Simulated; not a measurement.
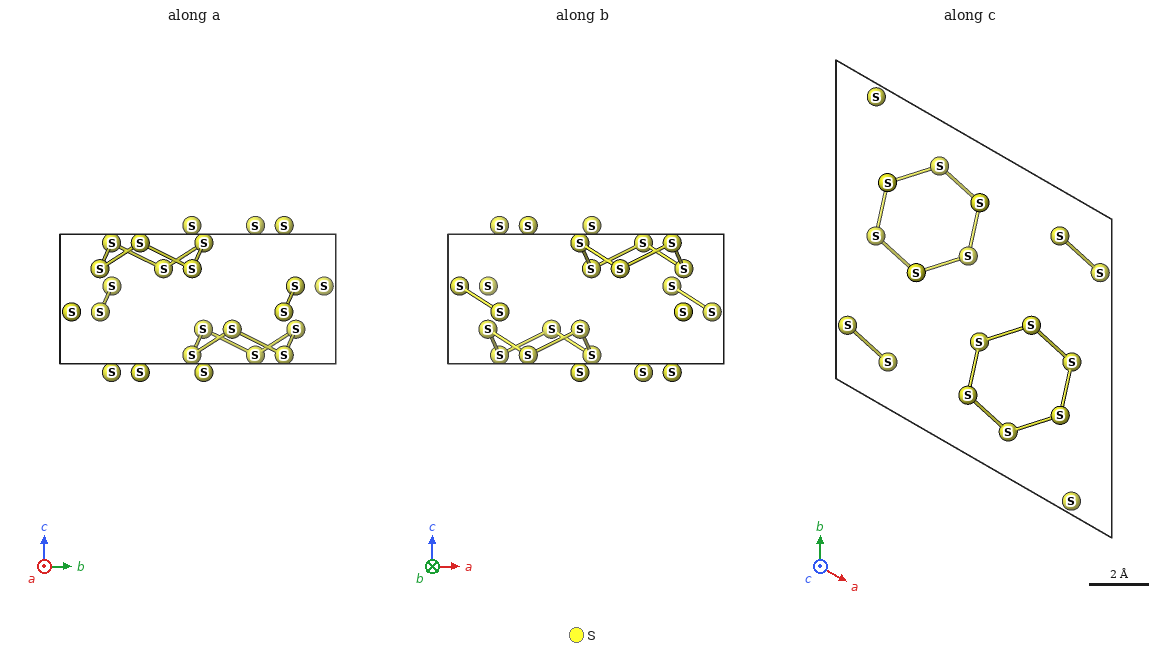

Figure: ball-and-stick view along the a axis, along the b axis and along the c axis. The box is the conventional unit cell; atoms on or close to its faces, edges and corners are drawn wherever they repeat.

Bond cut-offs: S–S up to 2.44 Å (cut-off distances).

Q: What is the number of atoms per cell?

A: 18 (sulfur), counting shared atoms by their share.

Q: Name the space group.

A: R-3 (No. 148), with S on 18f.

Q: How far does the bonding extend?

A: The bonds build separate S6 groups.

The cell started as a measured structure from the Crystallography Open Database. Earlier steps of the study may have refined or changed the cell and positions. An electronic-structure calculation with the program was run on it.

The run behind this (6 atoms in its input) needed 21 s (wall time) on one thread of Intel Xeon Platinum 8259CL (Skylake/Cascade Lake). The host was shared, and the program was a development build.
